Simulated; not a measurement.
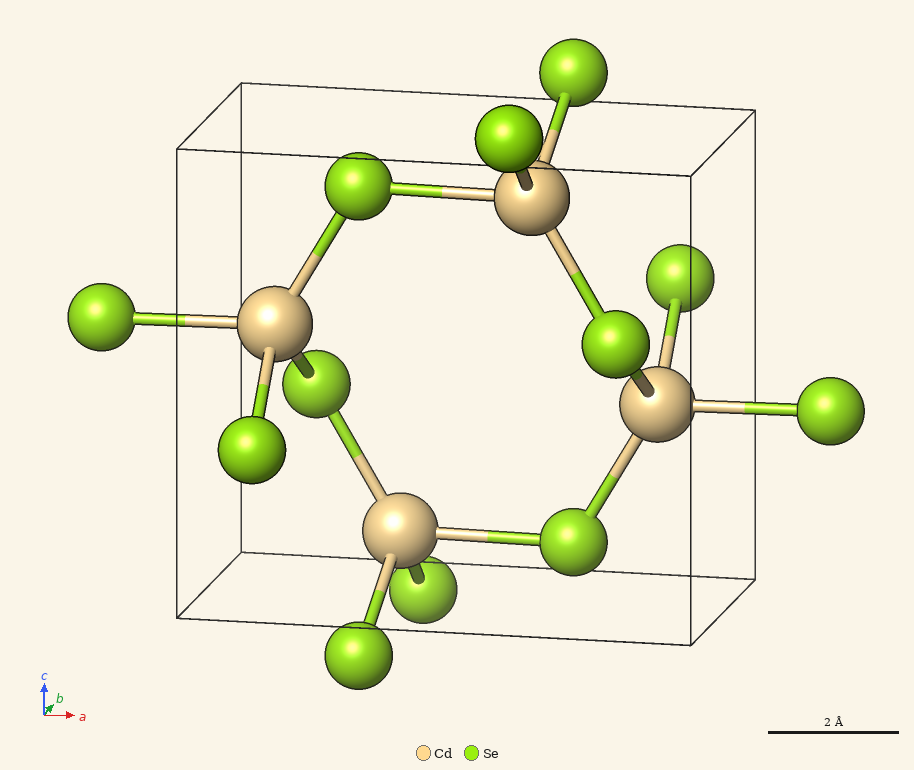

Structure drawing (ball-and-stick), viewed slightly off an axis. Atoms at the boundary of the conventional unit cell (the box) are drawn once for each face, edge or corner they touch. Some atoms of the next cells are drawn as well. Cell: a = 8.17 Å, b = 4.51 Å, c = 7.48 Å, α = 90.00°, β = 90.00°, γ = 90.00°.

Origin of the cell: a structure type filled with these elements by a generator (whether the compound takes this form wasn't checked). Earlier steps of the study may have refined or changed the cell and positions. The program was used for an electronic-structure calculation on it.

Q: What structure is drawn here?

A: Chemical formula CdSe. The lattice is primitive orthorhombic and the space group Pnma (No. 62). It has 8 atoms to the cell (4 Cd, 4 Se). Cd is linked to four Se in a distorted tetrahedral arrangement at about 2.6 to 2.8 Å. The Se atoms are each bonded to four Cd at about 2.6 to 2.8 Å. The bonds build a three-dimensional framework.

Calculation details: DFT PBE, scalar-relativistic, plane waves, PAW; a cutoff energy of 420 eV, k-points on a 4×6×4 grid, Gaussian smearing of 0.02 eV, no spin polarisation.

Q: What does the calculation say: metal or gapped?

A: A semiconductor at this level, with a gap of 0.75 eV, direct.

Q: What does a Bader analysis give?

A: Cd +0.74 e; Se -0.74 e.

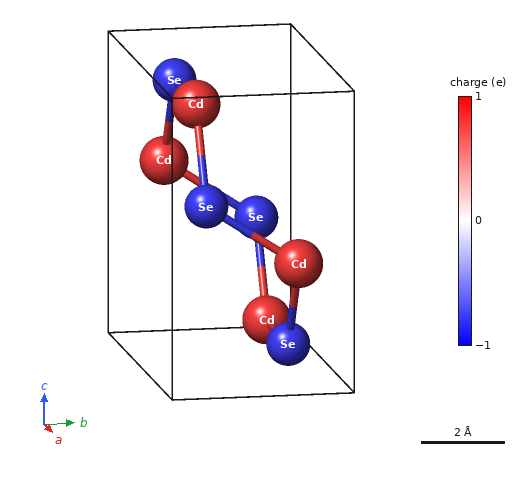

The atoms coloured by those charges. The run's cell of 8 atoms is drawn.

Q: Has the structure come to rest?

A: Yes. All forces vanish to within 0.01 eV/Å. The pressure is 0.0 GPa, close to zero.

Cost: the PBE single point behind this (8 atoms in its input) took 2.9 min on one thread of AMD EPYC 9R14 (Zen 4), with a peak memory of 2.3 GiB. Command: `dft run input.yaml --threads 1 --pin off --max-ram 2560MiB --backend cpu --events-out ev --progress --plain --runs-dir out`. The host was shared with other jobs. The program was a development build.
